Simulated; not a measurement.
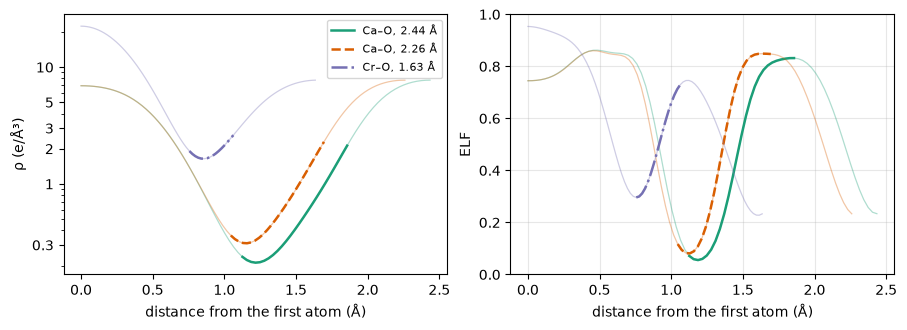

*CaCrO$_{4}$. Valence electron density and ELF along straight lines between neighbouring atoms. Thin, pale parts lie inside the atomic spheres.*

Space group I4₁/amd; a generated structure, not necessarily the stable one; changed on purpose from its base cell (volume × 0.88, shape and atoms relaxed); computed pressure about 12 GPa in this cell; computed without spin polarisation.

Level of theory: DFT PBE, scalar-relativistic, plane waves, PAW.

Core electrons are frozen (PAW), and the valence fields are smoothed inside the atomic spheres.

### Compare the contacts.

Ca–O (2.44 Å): the density is about 0.21 e/Å³ at the midpoint; the ELF is about 0.05 at the midpoint: a largely ionic contact.
Ca–O (2.26 Å): the density is about 0.31 e/Å³ at the midpoint; the ELF peaks at about 0.85 in the valence shell of O, 0.6 Å from its nucleus, and drops to about 0.10 between the two atoms: an ionic contact with no shared pair.
Cr–O (1.63 Å): the density is about 1.7 e/Å³ at the midpoint; the ELF peaks at about 0.75 in the valence shell of O, 0.5 Å from its nucleus, and is about 0.35 at the midpoint.

Timing: the PBE fixed-volume relaxation behind this (12 atoms in its input) needed 80 s of wall time on one thread of Arm Neoverse V1, with a peak memory of 0.53 GiB. The command was `dft run input.yaml --threads 1 --pin off --max-ram 2560MiB --backend cpu --events-out ev --progress --plain --runs-dir out`. The host was shared with other jobs. The program was a development build.
